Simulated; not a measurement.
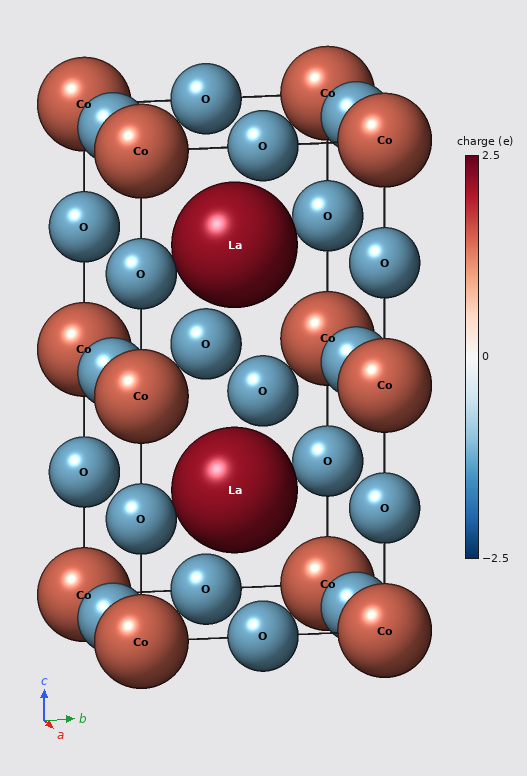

Spheres-only representation of a periodic structure, projected slightly off an axis. The simulation cell is drawn as a box. The atoms of this LaCoO3 cell are coloured by their Bader charge.

Level of theory and settings: DFT, PAW plane waves, PBE, a plane-wave cutoff of 420 eV, 6×6×3 k-points, Fermi-Dirac smearing of 0.1 eV, collinear spins. The state is ferromagnetic.

Question: Describe the charge distribution among the elements.

Answer: Most positive: La; most negative: O. Charges: about La +2.1 e; Co +1.4 e; O -1.2 e.

The cell started as a generated cell, made by putting these elements into a known structure type (the compound may or may not exist in this form). This is the structure after a relaxation with DFT, PAW plane waves, PBE.

Timing: the run behind this (10 atoms in its input) took 85 s of wall time on 2 threads of Arm Neoverse V1, with a peak memory of 0.57 GiB. The host was shared, and the program was a development build.
